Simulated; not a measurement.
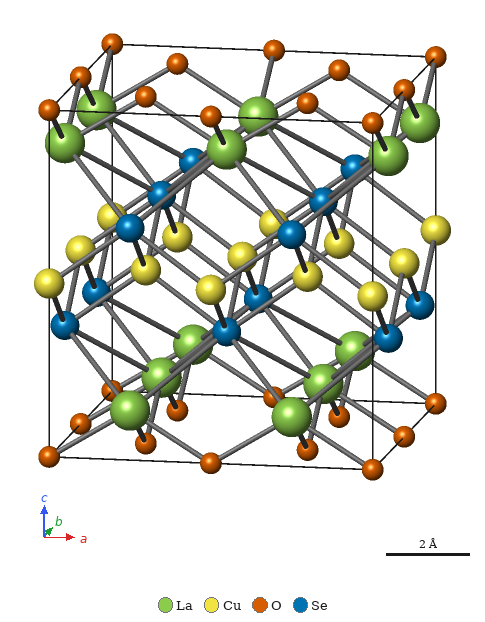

Figure 1. The structure as given in the input (ball-and-stick view of the cell of the calculation, seen slightly off an axis). An atom can appear more than once, as a periodic image.

Run report: La₈Cu₈Se₈O₇, geometry relaxation (part 1 of 3)

- system: La₈Cu₈Se₈O₇ (defect cell, 31 atoms in the cell)
- method: DFT PBEsol, scalar-relativistic, plane waves, PAW, spin-polarised

It belongs to a series of runs on one base structure; here: V_O, charge +0, atoms relaxed at the host's cell.

**What the program printed**
```
La: projections on atomic orbitals take those of the free atom [Kr 4d10] 4f0 5s2 5p6 5d1 6s2, of charge +0.00 (hamiltonian.pseudopotentials.projection_atoms); the dataset's partial waves leave at most 1.9e-5 of an orbital's norm unspanned inside its sphere
Engine: dft, aarch64-unknown-linux-gnu
Pseudopotentials: kind: paw
Pseudopotential: La, paw, valence charge 11, recommended cutoff 420 eV (normal), La.paw
Pseudopotential: Cu, paw, valence charge 19, recommended cutoff 420 eV (normal), Cu.paw
Pseudopotential: O, paw, valence charge 6, recommended cutoff 420 eV (normal), O.paw
Pseudopotential: Se, paw, valence charge 16, recommended cutoff 420 eV (normal), Se.paw
Functional definition: PBEsol
  exchange = pbesol_x
  correlation = pbesol_c
Crystal: 31 atoms, lattice volume = 557.314 Å³
Basis set: ecut = 420 eV, 10917 PW (Γ), exchange–correlation on 108×108×120 points (8 copies of the dense FFT grid, shifted against one another)
Bands: 248, of which v1, the nominal top of the filled ones, is band 205 counted from 1 (204 counted from 0)
Symmetry: 8 space group operations
Space group: P-4m2 (ITA 115), of the structure as read, at distance tolerance 8.2e-5 Å
Magnetic group: BNS 115.283 (UNI 943), of the structure as read, at distance tolerance 8.2e-5 Å
k-points: 1 of 8
Non-local potential: La, projectors of the file, l = 0: 3, l = 1: 2, l = 2: 2, l = 3: 3
Non-local potential: Cu, projectors of the file, l = 0: 3, l = 1: 2, l = 2: 3, l = 3: 1
Non-local potential: O, projectors of the file, l = 0: 2, l = 1: 2, l = 2: 1
Non-local potential: Se, projectors of the file, l = 0: 2, l = 1: 2, l = 2: 3, l = 3: 1
PAW form: soft (Blöchl's): semilocal exchange-correlation on the pseudo side does not see the compensation charge
PAW frozen core: La, regenerated for the run's functional, and the local potential with it (the file was generated under x = pbe(κ = 0.804, μ = 0.2195149727645171), c = pbe(β = 0.06672455060314922))
PAW frozen core: Cu, regenerated for the run's functional, and the local potential with it (the file was generated under x = pbe(κ = 0.804, μ = 0.2195149727645171), c = pbe(β = 0.06672455060314922))
PAW frozen core: O, regenerated for the run's functional, and the local potential with it (the file was generated under x = pbe(κ = 0.804, μ = 0.2195149727645171), c = pbe(β = 0.06672455060314922))
PAW frozen core: Se, regenerated for the run's functional, and the local potential with it (the file was generated under x = pbe(κ = 0.804, μ = 0.2195149727645171), c = pbe(β = 0.06672455060314922))
PAW one-centre angular grid: La, 590 points (default); XC on 64 Gauss nodes
PAW one-centre angular grid: Cu, 590 points (default); XC on 64 Gauss nodes
PAW one-centre angular grid: O, 110 points (default); XC on 64 Gauss nodes
PAW one-centre angular grid: Se, 590 points (default); XC on 64 Gauss nodes
Initial density: read from a saved state, or passed on in memory by an earlier SCF of this step, an earlier step, the calling program or the single point that the run made first
Stability of the state it starts from, as read at its close in the collinear treatment: not read negative (Ritz values of 1 − χ₀K, real part plus size of imaginary part, from 0.90 to 0.99, by its mixing steps under the symmetry group of the SCF that read it); its run was given moments
Starting moments: Σ|m| = 2 μB on 4 of 31 sites; this step starts from the density that it was given
Initial wavefunctions: pseudopotential atomic-orbital guess
Functional: x = pbesol(κ = 0.804, μ = 0.12345679012345678), c = pbesol(β = 0.046)
iter 1 solved again at ethr=1.32e-4 eV; its pass at ethr=3.10e-3 eV (dr2=5.41e-1 eV) is discarded
SCF iter   1: F=—  HF=-149361.337948 eV  |F-HF|=—  |Δ(HF+E_count)|=         —  Δρ=3.57e-3 (↑3.57e-3 ↓3.57e-3)  dr2=5.39e-1  dr2_m=1.63e-12  M=0.000 μB ∫|m|=0.000 μB  β_m=0.30  ethr=1.32e-4  ⟨swp⟩=3.0  Hψ=2818  notcnv=0
preconditioner: auto → Resta (q_TF=auto, 2.592 Å⁻¹)  ε∞=7.6  [insulator: Δε(μ)=1.023 eV  Ē_g=9.663 eV  σ=0.020 eV  W_gap=1.00  n_scr=170 (ndim 8)  ℏωp=24.9 eV  f_vac=0.000  D(μ)=0.00/eV (n_scr^D=0)  ε∞_Penn≈7.6]
spin=Collinear: Resta preconditioning applied to the charge; magnetization (m = ρ↑ − ρ↓) channel mixes plain (no charge-response kernel on spin).
SCF iter   2: F=—  HF=-149361.264365 eV  |F-HF|=—  |Δ(HF+E_count)|=   7.36e-2  Δρ=2.19e-3 (↑2.19e-3 ↓2.19e-3)  dr2=2.33e-1  dr2_m=9.93e-13  M=0.000 μB ∫|m|=0.000 μB  β_m=0.45  ethr=1.31e-4  ⟨swp⟩=5.0  Hψ=716  notcnv=0
SCF iter   3: F=—  HF=-149361.223556 eV  |F-HF|=—  |Δ(HF+E_count)|=   4.08e-2  Δρ=2.17e-3 (↑2.17e-3 ↓2.17e-3)  dr2=1.09e-1  dr2_m=7.45e-13  M=0.000 μB ∫|m|=0.000 μB  β_m=0.40  ethr=5.67e-5  ⟨swp⟩=8.0  Hψ=1114  notcnv=0  defer=2
SCF iter   4: F=—  HF=-149361.199331 eV  |F-HF|=—  |Δ(HF+E_count)|=   2.42e-2  Δρ=5.04e-4 (↑5.04e-4 ↓5.04e-4)  dr2=5.81e-3  dr2_m=5.24e-13  M=0.000 μB ∫|m|=0.000 μB  β_m=0.56  ethr=2.66e-5  ⟨swp⟩=2.0  Hψ=754  notcnv=0  defer=76
SCF iter   5: F=—  HF=-149361.198995 eV  |F-HF|=—  |Δ(HF+E_count)|=   3.36e-4  Δρ=2.90e-4 (↑2.90e-4 ↓2.90e-4)  dr2=1.61e-3  dr2_m=3.09e-13  M=0.000 μB ∫|m|=0.000 μB  β_m=0.59  ethr=1.42e-6  ⟨swp⟩=2.0  Hψ=642  notcnv=0  defer=76
SCF iter   6: F=—  HF=-149361.199038 eV  |F-HF|=—  |Δ(HF+E_count)|=   4.37e-5  Δρ=3.03e-4 (↑3.03e-4 ↓3.03e-4)  dr2=1.36e-3  dr2_m=3.77e-13  M=0.000 μB ∫|m|=0.000 μB  β_m=0.45  ethr=3.93e-7  ⟨swp⟩=2.0  Hψ=830  notcnv=0  defer=76
SCF iter   7: F=—  HF=-149361.198780 eV  |F-HF|=—  |Δ(HF+E_count)|=   2.58e-4  Δρ=4.66e-5 (↑4.66e-5 ↓4.66e-5)  dr2=4.93e-5  dr2_m=5.82e-13  M=0.000 μB ∫|m|=0.000 μB  β_m=0.62  ethr=3.31e-7  ⟨swp⟩=2.0  Hψ=820  notcnv=0  defer=76
SCF iter   8: F=—  HF=-149361.199115 eV  |F-HF|=—  |Δ(HF+E_count)|=   3.35e-4  Δρ=3.43e-5 (↑3.43e-5 ↓3.43e-5)  dr2=2.18e-5  dr2_m=5.61e-13  M=0.000 μB ∫|m|=0.000 μB  β_m=0.67  ethr=1.20e-8  ⟨swp⟩=2.0  Hψ=820  notcnv=0  defer=76
SCF iter   9: F=—  HF=-149361.199115 eV  |F-HF|=—  |Δ(HF+E_count)|=   3.20e-7  Δρ=1.71e-5 (↑1.71e-5 ↓1.71e-5)  dr2=5.74e-6  dr2_m=1.69e-13  M=0.000 μB ∫|m|=0.000 μB  β_m=0.67  ethr=5.31e-9  ⟨swp⟩=2.0  Hψ=670  notcnv=0  defer=76
SCF iter  10: F=—  HF=-149361.199115 eV  |F-HF|=—  |Δ(HF+E_count)|=   1.53e-7  Δρ=1.84e-5 (↑1.84e-5 ↓1.84e-5)  dr2=4.85e-6  dr2_m=6.36e-14  M=0.000 μB ∫|m|=0.000 μB  β_m=0.67  ethr=1.40e-9  ⟨swp⟩=2.0  Hψ=830  notcnv=0  defer=76
SCF iter  11: F=—  HF=-149361.199114 eV  |F-HF|=—  |Δ(HF+E_count)|=   8.00e-7  Δρ=8.20e-6 (↑8.20e-6 ↓8.20e-6)  dr2=1.02e-6  dr2_m=9.12e-14  M=0.000 μB ∫|m|=0.000 μB  β_m=0.61  ethr=1.18e-9  ⟨swp⟩=2.0  Hψ=828  notcnv=0  defer=76
SCF iter  12: F=-149361.199114 eV  HF=-149361.199114 eV  |F-HF|=5.52e-8  |Δ(HF+E_count)|=   1.14e-7  Δρ=1.81e-6 (↑1.81e-6 ↓1.81e-6)  dr2=8.41e-8  dr2_m=1.38e-14  M=0.000 μB ∫|m|=0.000 μB  ethr=2.44e-11  ⟨swp⟩=13.0  Hψ=4276  notcnv=0
WARN: the starting moments were not kept: the SCF closed with an absolute magnetisation of 1.7e-7 μB, where they sum to 2 μB in size (4 sites). That is at most 0.1 of that sum. Measured as dr2_m measures the in/out step, that magnetisation stands 3.9e-16 eV from none, at or under the dr2_threshold of 1.0e-7 eV: it is no larger than a step whose dr2_m would equal this threshold. The system may hold no moment; this SCF shows only that its start led to no more than that. This SCF took its magnetisation from a saved state (the deck's checkpoint.read, a session's seed or a resume), or from the single point or search that the run made first, and not from the starting moments. Where the run's atoms have moved since that state, how it is taken is a key of its own (checkpoint.density_extrapolation: follow_atoms, where typed, takes the whole of its magnetisation to them with its atoms, but for some exceptions; the density_extrapolation keyword of a session's seed is the same key). To be rid of a resumed run's state, run its deck in a fresh run directory. To be rid of the state of a single point that the run made first, give starting moments in the input or, where a deck that gives them still makes one, type scf.lower_state_search: off. To try another start, run it without that state.
SCF 1 converged in 12 iterations: F = -149361.199114 eV  dr2 = 8.41e-8
  greatest PAW one-centre occupation: 1.000 electrons in one spin orbital (limit 2), on the Cu atom at site 9 (counted from 0), in its partial waves of l = 0
relax step   1: F+E_penalty+E_count = -149361.19911396 eV  Δ(F+E_penalty+E_count) = +0.000e0 eV  max|allowed force component| = 6.771e-1 eV/Å  Δτ_max = 0.0000 Å  (12 SCF iters, accepted)
Initial density: handed on by an earlier stage of this run
Initial wavefunctions: those handed on with the density
iter 1 solved again at ethr=1.26e-3 eV; its pass at ethr=3.10e-3 eV (dr2=5.16e0 eV) is discarded
SCF iter   1: F=—  HF=-149362.121040 eV  |F-HF|=—  |Δ(HF+E_count)|=         —  Δρ=7.81e-3 (↑6.67e-3 ↓7.81e-3)  dr2=5.21e0  dr2_m=7.14e-3  M=0.000 μB ∫|m|=0.096 μB  β_m=0.30  ethr=1.26e-3  ⟨swp⟩=1.0  Hψ=1894  notcnv=0  defer=55
preconditioner: auto → Resta (q_TF=auto, 2.592 Å⁻¹)  ε∞=7.5  [insulator: Δε(μ)=0.379 eV  Ē_g=9.727 eV  σ=0.020 eV  W_gap=1.00  n_scr=170 (ndim 8)  ℏωp=24.9 eV  f_vac=0.001  D(μ)=0.00/eV (n_scr^D=0)  ε∞_Penn≈7.5]
spin=Collinear: Resta preconditioning applied to the charge; magnetization (m = ρ↑ − ρ↓) channel mixes plain (no charge-response kernel on spin).
SCF iter   2: F=—  HF=-149361.536284 eV  |F-HF|=—  |Δ(HF+E_count)|=   5.85e-1  Δρ=5.00e-3 (↑4.17e-3 ↓5.00e-3)  dr2=2.29e0  dr2_m=3.94e-3  M=0.000 μB ∫|m|=0.078 μB  β_m=0.56  ethr=1.26e-3  ⟨swp⟩=2.0  Hψ=448  notcnv=0  defer=55
SCF iter   3: F=—  HF=-149361.102196 eV  |F-HF|=—  |Δ(HF+E_count)|=   4.34e-1  Δρ=2.18e-3 (↑2.18e-3 ↓2.15e-3)  dr2=1.02e-1  dr2_m=2.13e-4  M=0.000 μB ∫|m|=0.027 μB  β_m=0.50  ethr=5.60e-4  ⟨swp⟩=6.0  Hψ=1292  notcnv=0  defer=70
SCF iter   4: F=—  HF=-149361.084480 eV  |F-HF|=—  |Δ(HF+E_count)|=   1.77e-2  Δρ=1.05e-3 (↑1.05e-3 ↓1.01e-3)  dr2=1.98e-2  dr2_m=6.01e-5  M=0.000 μB ∫|m|=0.018 μB  β_m=0.51  ethr=2.49e-5  ⟨swp⟩=3.0  Hψ=827  notcnv=0  defer=74
SCF iter   5: F=—  HF=-149361.082924 eV  |F-HF|=—  |Δ(HF+E_count)|=   1.56e-3  Δρ=7.70e-4 (↑7.70e-4 ↓7.52e-4)  dr2=9.99e-3  dr2_m=2.22e-5  M=0.000 μB ∫|m|=0.012 μB  β_m=0.45  ethr=4.84e-6  ⟨swp⟩=2.0  Hψ=863  notcnv=0  defer=76
SCF iter   6: F=—  HF=-149361.081199 eV  |F-HF|=—  |Δ(HF+E_count)|=   1.72e-3  Δρ=3.53e-4 (↑3.53e-4 ↓3.48e-4)  dr2=2.50e-3  dr2_m=6.06e-6  M=0.000 μB ∫|m|=0.008 μB  β_m=0.59  ethr=2.44e-6  ⟨swp⟩=2.0  Hψ=548  notcnv=0  defer=77
SCF iter   7: F=—  HF=-149361.080799 eV  |F-HF|=—  |Δ(HF+E_count)|=   4.00e-4  Δρ=1.75e-4 (↑1.73e-4 ↓1.75e-4)  dr2=6.05e-4  dr2_m=4.85e-7  M=0.000 μB ∫|m|=0.003 μB  β_m=0.49  ethr=6.10e-7  ⟨swp⟩=2.0  Hψ=771  notcnv=0  defer=77
SCF iter   8: F=—  HF=-149361.080690 eV  |F-HF|=—  |Δ(HF+E_count)|=   1.09e-4  Δρ=5.83e-5 (↑5.75e-5 ↓5.83e-5)  dr2=7.06e-5  dr2_m=1.54e-7  M=0.000 μB ∫|m|=0.002 μB  β_m=0.52  ethr=1.48e-7  ⟨swp⟩=2.0  Hψ=829  notcnv=0  defer=77
SCF iter   9: F=-149361.080682 eV  HF=-149361.080687 eV  |F-HF|=4.43e-6  |Δ(HF+E_count)|=   2.75e-6  Δρ=2.10e-5 (↑2.03e-5 ↓2.10e-5)  dr2=1.05e-5  dr2_m=5.34e-8  M=0.000 μB ∫|m|=0.001 μB  ethr=6.99e-9  ⟨swp⟩=18.5  Hψ=5693  notcnv=0
the starting moments were not kept: the SCF closed with an absolute magnetisation of 8.1e-4 μB, where they sum to 2 μB in size (4 sites). That is at most 0.1 of that sum. Measured as dr2_m measures the in/out step, that magnetisation stands 1.7e-8 eV from none, at or under the dr2_threshold of 2.9e-5 eV: it is no larger than a step whose dr2_m would equal this threshold.
SCF 2 converged in 9 iterations: F = -149361.080682 eV  dr2 = 1.05e-5
[... from here on the iterations of each SCF are left out, up to the last one ...]
relax step   2: F+E_penalty+E_count = -149361.08068237 eV  Δ(F+E_penalty+E_count) = +1.184e-1 eV  max|allowed force component| = 9.297e-1 eV/Å  Δτ_max = 0.1958 Å  (9 SCF iters, dr2 threshold 2.87e-5 eV, rejected (line search))
preconditioner: auto → Resta (q_TF=auto, 2.592 Å⁻¹)  ε∞=7.6  [insulator: Δε(μ)=1.042 eV  Ē_g=9.673 eV  σ=0.020 eV  W_gap=1.00  n_scr=170 (ndim 8)  ℏωp=24.9 eV  f_vac=0.000  D(μ)=0.00/eV (n_scr^D=0)  ε∞_Penn≈7.6]
spin=Collinear: Resta preconditioning applied to the charge; magnetization (m = ρ↑ − ρ↓) channel mixes plain (no charge-response kernel on spin).
the starting moments were not kept: the SCF closed with an absolute magnetisation of 6.4e-6 μB, where they sum to 2 μB in size (4 sites). That is at most 0.1 of that sum. Measured as dr2_m measures the in/out step, that magnetisation stands 7.7e-13 eV from none, at or under the dr2_threshold of 1.0e-7 eV: it is no larger than a step whose dr2_m would equal this threshold.
SCF 3 converged in 12 iterations: F = -149361.359833 eV  dr2 = 9.16e-8
relax step   3: F+E_penalty+E_count = -149361.35983287 eV  Δ(F+E_penalty+E_count) = -1.607e-1 eV  max|allowed force component| = 1.121e-1 eV/Å  Δτ_max = 0.0893 Å  (12 SCF iters, accepted)
preconditioner: auto → Resta (q_TF=auto, 2.592 Å⁻¹)  ε∞=7.6  [insulator: Δε(μ)=0.792 eV  Ē_g=9.702 eV  σ=0.020 eV  W_gap=1.00  n_scr=170 (ndim 8)  ℏωp=24.9 eV  f_vac=0.000  D(μ)=0.00/eV (n_scr^D=0)  ε∞_Penn≈7.6]
spin=Collinear: Resta preconditioning applied to the charge; magnetization (m = ρ↑ − ρ↓) channel mixes plain (no charge-response kernel on spin).
the starting moments were not kept: the SCF closed with an absolute magnetisation of 2.2e-5 μB, where they sum to 2 μB in size (4 sites). That is at most 0.1 of that sum. Measured as dr2_m measures the in/out step, that magnetisation stands 1.5e-11 eV from none, at or under the dr2_threshold of 1.0e-7 eV: it is no larger than a step whose dr2_m would equal this threshold.
SCF 4 converged in 8 iterations: F = -149361.363828 eV  dr2 = 6.17e-8
relax step   4: F+E_penalty+E_count = -149361.36382841 eV  Δ(F+E_penalty+E_count) = -3.996e-3 eV  max|allowed force component| = 4.174e-2 eV/Å  Δτ_max = 0.0098 Å  (8 SCF iters, accepted)
SCF iter   1: F=—  HF=-149361.366109 eV  |F-HF|=—  |Δ(HF+E_count)|=         —  Δρ=4.02e-4 (↑3.99e-4 ↓4.02e-4)  dr2=2.19e-3  dr2_m=1.50e-6  M=0.000 μB ∫|m|=0.001 μB  β_m=0.30  ethr=2.00e-5  ⟨swp⟩=3.0  Hψ=810  notcnv=0  defer=66
preconditioner: auto → Resta (q_TF=auto, 2.592 Å⁻¹)  ε∞=7.6  [insulator: Δε(μ)=0.775 eV  Ē_g=9.703 eV  σ=0.020 eV  W_gap=1.00  n_scr=170 (ndim 8)  ℏωp=24.9 eV  f_vac=0.000  D(μ)=0.00/eV (n_scr^D=0)  ε∞_Penn≈7.6]
spin=Collinear: Resta preconditioning applied to the charge; magnetization (m = ρ↑ − ρ↓) channel mixes plain (no charge-response kernel on spin).
SCF iter   2: F=—  HF=-149361.365619 eV  |F-HF|=—  |Δ(HF+E_count)|=   4.91e-4  Δρ=2.84e-4 (↑2.82e-4 ↓2.84e-4)  dr2=1.07e-3  dr2_m=8.22e-7  M=0.000 μB ∫|m|=0.001 μB  β_m=0.61  ethr=5.35e-7  ⟨swp⟩=2.0  Hψ=574  notcnv=0  defer=66
SCF iter   3: F=—  HF=-149361.365388 eV  |F-HF|=—  |Δ(HF+E_count)|=   2.31e-4  Δρ=2.49e-4 (↑2.49e-4 ↓2.49e-4)  dr2=9.01e-4  dr2_m=3.95e-8  M=0.000 μB ∫|m|=0.000 μB  β_m=0.44  ethr=2.61e-7  ⟨swp⟩=2.0  Hψ=832  notcnv=0  defer=66
SCF iter   4: F=—  HF=-149361.365190 eV  |F-HF|=—  |Δ(HF+E_count)|=   1.98e-4  Δρ=2.02e-5 (↑2.02e-5 ↓2.02e-5)  dr2=8.03e-6  dr2_m=6.25e-9  M=0.000 μB ∫|m|=0.000 μB  β_m=0.66  ethr=2.20e-7  ⟨swp⟩=2.0  Hψ=838  notcnv=0  defer=66
SCF iter   5: F=—  HF=-149361.365519 eV  |F-HF|=—  |Δ(HF+E_count)|=   3.29e-4  Δρ=8.98e-6 (↑8.84e-6 ↓8.98e-6)  dr2=1.54e-6  dr2_m=7.59e-10  M=0.000 μB ∫|m|=0.000 μB  β_m=0.69  ethr=1.96e-9  ⟨swp⟩=2.0  Hψ=840  notcnv=0  defer=66
SCF iter   6: F=—  HF=-149361.365519 eV  |F-HF|=—  |Δ(HF+E_count)|=   2.17e-7  Δρ=9.90e-6 (↑9.90e-6 ↓9.85e-6)  dr2=1.47e-6  dr2_m=2.60e-11  M=0.000 μB ∫|m|=0.000 μB  β_m=0.52  ethr=3.77e-10  ⟨swp⟩=2.0  Hψ=840  notcnv=0  defer=66
SCF iter   7: F=—  HF=-149361.365519 eV  |F-HF|=—  |Δ(HF+E_count)|=   2.91e-7  Δρ=2.53e-6 (↑2.52e-6 ↓2.53e-6)  dr2=1.35e-7  dr2_m=1.35e-11  M=0.000 μB ∫|m|=0.000 μB  β_m=0.53  ethr=3.58e-10  ⟨swp⟩=2.0  Hψ=838  notcnv=0  defer=66
SCF iter   8: F=-149361.365519 eV  HF=-149361.365519 eV  |F-HF|=1.69e-8  |Δ(HF+E_count)|=   1.05e-8  Δρ=1.27e-6 (↑1.27e-6 ↓1.27e-6)  dr2=3.72e-8  dr2_m=6.67e-12  M=0.000 μB ∫|m|=0.000 μB  ethr=2.44e-11  ⟨swp⟩=14.0  Hψ=3514  notcnv=0
the starting moments were not kept: the SCF closed with an absolute magnetisation of 6.9e-6 μB, where they sum to 2 μB in size (4 sites). That is at most 0.1 of that sum. Measured as dr2_m measures the in/out step, that magnetisation stands 1.0e-12 eV from none, at or under the dr2_threshold of 1.0e-7 eV: it is no larger than a step whose dr2_m would equal this threshold.
SCF 5 converged in 8 iterations: F = -149361.365519 eV  dr2 = 3.72e-8
relax step   5: F+E_penalty+E_count = -149361.36551917 eV  Δ(F+E_penalty+E_count) = -1.691e-3 eV  max|allowed force component| = 2.381e-2 eV/Å  Δτ_max = 0.0115 Å  (8 SCF iters, accepted)
```

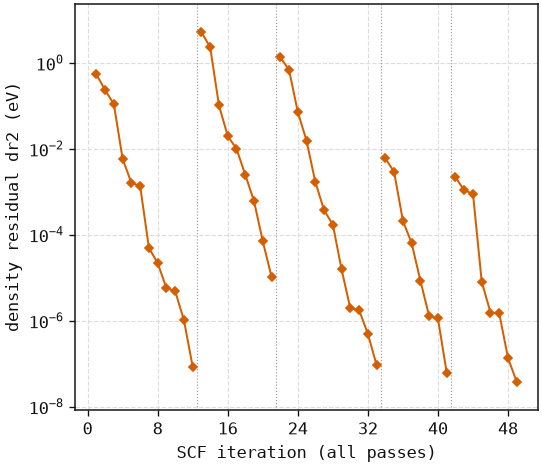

Figure 2. Convergence of the self-consistent field: density residual dr2 against the SCF iteration. The dotted lines part the SCF passes of the relaxation: geometry steps, rejected trials and re-solves on a re-selected basis. The 5 passes take 8 to 12 iterations each, 49 in all.

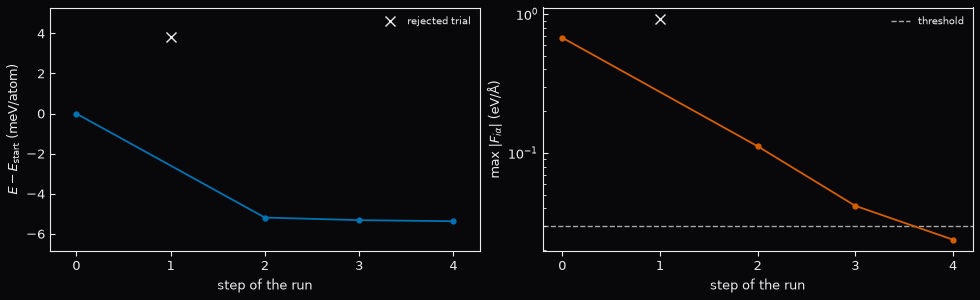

Figure 3. Progress of the relaxation, step by step (the first geometry is step 0 here and step 1 in the log).

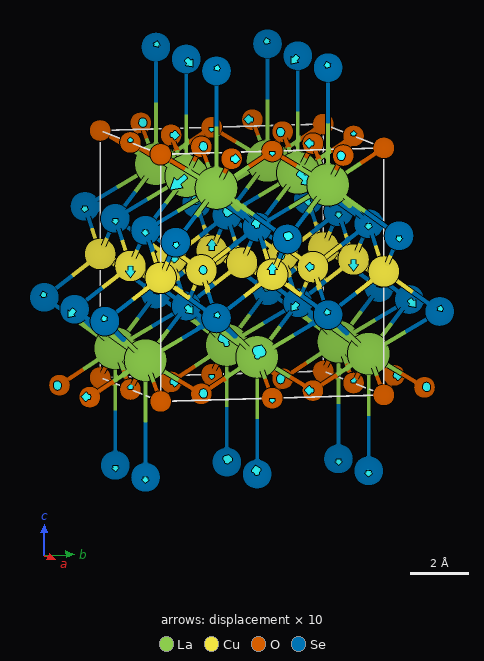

Figure 4. The starting structure with the displacements as teal arrows, magnified 10 times (ball-and-stick view of the cell of the calculation, with bonded neighbours outside it, seen slightly off an axis). The largest moves, 0.079 Å, are those of La1, La3, La5 and La6. By element the largest moves are La 0.079 Å, Cu 0.044 Å, Se 0.040 Å, O 0.037 Å. The lattice vectors keep their values. Among the contacts that change: La1–Se28 3.274 → 3.220 Å, La2–Se24 4.093 → 4.119 Å, La2–O20 2.357 → 2.380 Å, La1–Se25 4.093 → 4.113 Å. Among the angles that change: La3–O22–La5 105.9° → 110.9°, La5–O17–La6 116.9° → 112.4°. Over 4 geometry steps the energy falls by 5.4 meV per atom. Largest force component: 0.68 eV/Å at the start, 0.024 eV/Å at the end. The line search rejected the trial step at point 1 (counted from 0) and went back. (Atoms are counted from 1 in the order of the input.)

Timing: the PBEsol relaxation behind this (31 atoms in its input) needed 61 s (wall time) on 8 threads of Arm Neoverse V2, with a peak memory of 1.8 GiB. The command was `dft run input.yaml --threads 8 --pin off --max-ram 14336MiB --backend cpu --events-out ev --progress --plain --runs-dir out`. The machine was shared with other jobs. The program was a development build.
